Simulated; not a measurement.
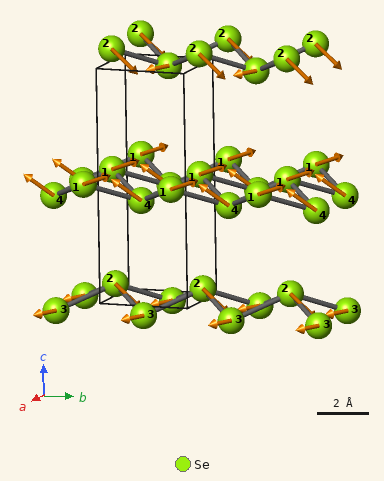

This is a relaxation of solid Se (a generated structure, set up in P1) (coarse preliminary run). The starting structure is drawn; orange arrows show the displacements (the part carried along by the change of the cell is left out), 10 times their true length.

Style: ball-and-stick. Shown: the cell of the calculation, reduced to other axes, repeated 1 × 2 × 1 with one cell outlined, slightly off an axis. Lengths and directions refer to the drawn axes.

Level of theory: DFT PBE, scalar-relativistic, plane waves, PAW.

Input
```yaml
crystal:
  lattice:
    - [3.6584373561, 0.0268880033, 0.003631776]
    - [0.0268880033, 3.6464545255, 0.0905680892]
    - [0.0096264344, 0.2400609951, 9.5037391477]
  atoms:
    - { symbol: Se, position: [1.0033474925, 0.5079166788, 0.4613276085] }
    - { symbol: Se, position: [0.9900942756, 0.5124785213, 0.948039006] }
    - { symbol: Se, position: [0.4979264788, -0.0176089708, 0.039860516] }
    - { symbol: Se, position: [0.5086317531, 0.9972137707, 0.5507728696] }
basis:
  ecutwfc: 420
kpoints:
  mp_grid: { grid: [6, 6, 2] }
hamiltonian:
  xc: pbe
scf:
  occupations: { method: gaussian, width: 0.2 }
  lower_state_search: "off"
output:
  forces: true
  stress: true
  eigenvalues: true
relax:
  adjacent_minimum: "off"
  f_tol: 0.025
  max_steps: 60
  cell: { stress_tol: 0.25 }
```

Run as
```bash
dft run input.yaml --threads 1 --pin off --max-ram 2560MiB --backend cpu --events-out ev --progress --plain --runs-dir out
```

### What happened in the run?

The energy falls by 45.6 meV per atom in 9 accepted moves (12 points after the start). Largest force component: 0.81 eV/Å at the start, 0.019 eV/Å at the end. The pressure goes from −2.93 to 0.06 GPa. The line search rejected the trial steps at points 1, 3 of the run, counted from 0. The SCF was repeated once at an unchanged geometry on a basis and grid sized afresh for the cell, which shifted the energy by less than 0.05 meV per atom at most. The largest move relative to the cell is that of Se4, 0.16 Å along [2 −3 1]. The volume changes by −1.4 %, with a 3.648 → 3.642 Å (−0.1 %), b 3.659 → 3.635 Å (−0.6 %), c 9.507 → 9.437 Å (−0.7 %), α 89.9° → 89.6°, β 87.1° → 88.2°, γ 89.2° → 90.0°. Some distances before and after: Se1–Se4 2.690 → 2.413 Å, Se1–Se4 (another image) 2.712 → 2.961 Å, Se2–Se3 2.645 → 2.414 Å, Se2–Se3 (another image) 2.772 → 2.960 Å. Among the angles between lasting bonds that change: Se4–Se1–Se4 84.5° → 90.5°, Se4–Se1–Se4 84.8° → 90.6°, Se4–Se1–Se4 84.7° → 79.7°. The space group (tolerance 0.01 Å) goes from P1 (No. 1) to P-1 (No. 2). Cost: 6 min on 1 thread of Intel(R) Xeon(R) Processor @ 2.50GHz (Skylake/Cascade Lake), with other jobs on the host, peak memory 0.45 GiB.

Limits of the set-up: without a dispersion correction the spacing of layers or molecules that only dispersion holds together is unreliable.
